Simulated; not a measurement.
## Electronic structure of EuO in real space

The calculation's input:

```
crystal:
  lattice:
    - [0.0, 2.58049672, 2.58049672]
    - [2.58049672, 0.0, 2.58049672]
    - [2.58049672, 2.58049672, 0.0]
  atoms:
    - { symbol: Eu, position: [0.5, 0.5, 0.5], spin: 7.29 }
    - { symbol: O, position: [0.0, 0.0, 0.0] }
basis:
  ecutwfc: 420
kpoints:
  mp_grid: { grid: [10, 10, 10] }
hamiltonian:
  xc: pbe
scf:
  occupations: { method: gaussian, width: 0.05 }
  lower_state_search: "off"
output:
  forces: true
  stress: true
  eigenvalues: true
  populations: true
  hubbard: { sites: [{ species: Eu, l: f }] }
  write_density: true
  write_potential: true
  elf: true
  volumetric_format: npy
magnetization:
  spin_polarized: true
relax:
  adjacent_minimum: "off"
  f_tol: 0.005
  max_steps: 80
  cell: { stress_tol: 0.05 }
```

Command:

```sh
dft run input.yaml --threads 8 --pin off --max-ram 14336MiB --backend cpu --events-out ev --progress --plain --runs-dir out
```

Below, planes, directions and counts refer to the conventional cell (a = 5.06 Å, b = 5.06 Å, c = 5.06 Å, α = 90.00°, β = 90.00°, γ = 90.00°).

The fields are those of the run's last geometry, not of the input's.

Space group Fm-3m; a generated structure, not necessarily the stable one; built by placing these elements on a known structure type; no Hubbard U on the f states and no spin–orbit coupling; spin-polarised.

These are results of DFT PBE, scalar-relativistic, plane waves, PAW, not measurements.

In a PAW calculation such maps are meaningful between the atoms, not at the nuclei.

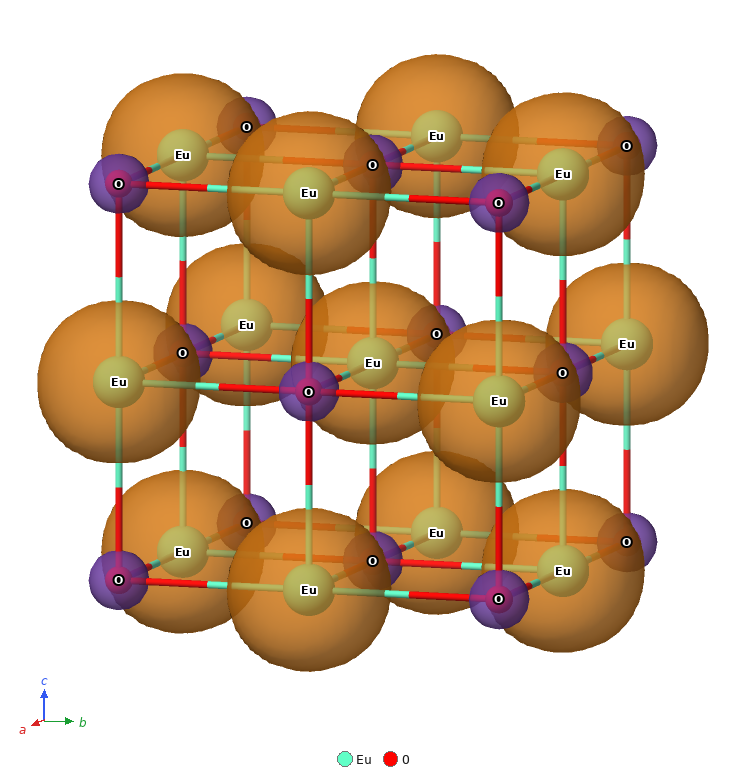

Figure 1. Isosurfaces of the spin density (up minus down) at +0.1 (orange) and −0.1 e/Å³ (purple), seen slightly off an axis. Sticks mark near contacts.

Describe the spin distribution.

The spin density sits on Eu: +6.6 μB (×4) in one cell of 8 atoms, with smaller moments on other sites: O (up to −0.08 μB): parallel moments, as they must be, since the calculation's own cell holds one magnetic site. The cell of the calculation (2 atoms) carries 6.9 μB of net spin moment.

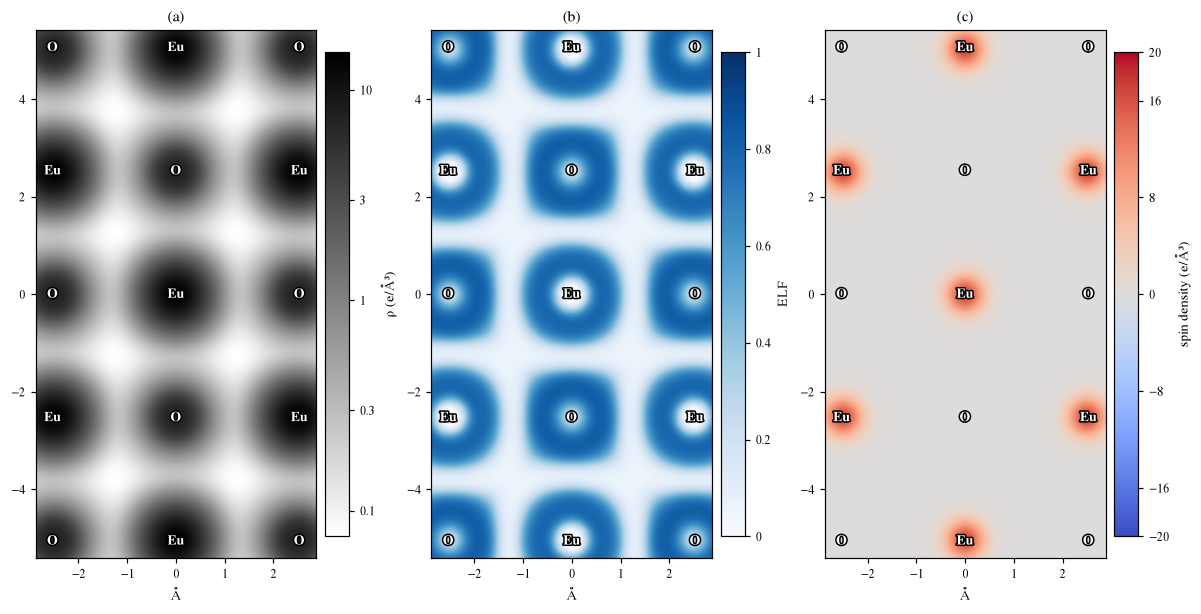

Figure 2. (a) valence pseudo-density; (b) ELF; (c) spin density (up minus down) on the (100) plane of the conventional cell.

Read the bonding off the picture.

- Atoms in the plane: Eu and O.
- Eu–O (2.53 Å): ρ is about 0.3 e/Å³ halfway; the ELF is about 0.10 at the midpoint; no shared electron pair shows on this line.
- Between the atoms the lowest density in this plane is 0.08 e/Å³.
- The features right at Eu lie inside the PAW spheres, where the map follows smoothed inner orbitals and isn't to be read closely.

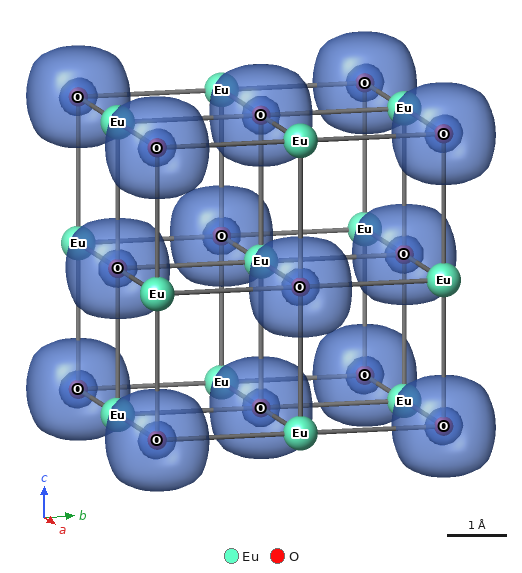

Figure 3. Isosurface of the ELF at 0.65 (blue), seen slightly off an axis. Only the valence region is drawn (cores and ρ < 0.01 e/Å³ removed). Sticks mark near contacts.

Identify the bonds, lone pairs and shells in this picture.

At this value the surface marks out four regions wrapped around O (the valence shell of each), counted in one cell of 8 atoms. Any copies at cell faces, edges or corners count once.

Does the calculation make it a metal, or give it a gap?

It has no gap at the Fermi level in this calculation; for some compounds with open d or f shells that is a failure of the functional, or of the magnetic order tried, and not a property.

The PBE cell relaxation behind this (2 atoms in its input) took 3.1 s of wall time on 8 threads of Intel Xeon 6975P-C (Granite Rapids), with a peak memory of 0.44 GiB. The host was shared, so the time is rough. The program was a development build.
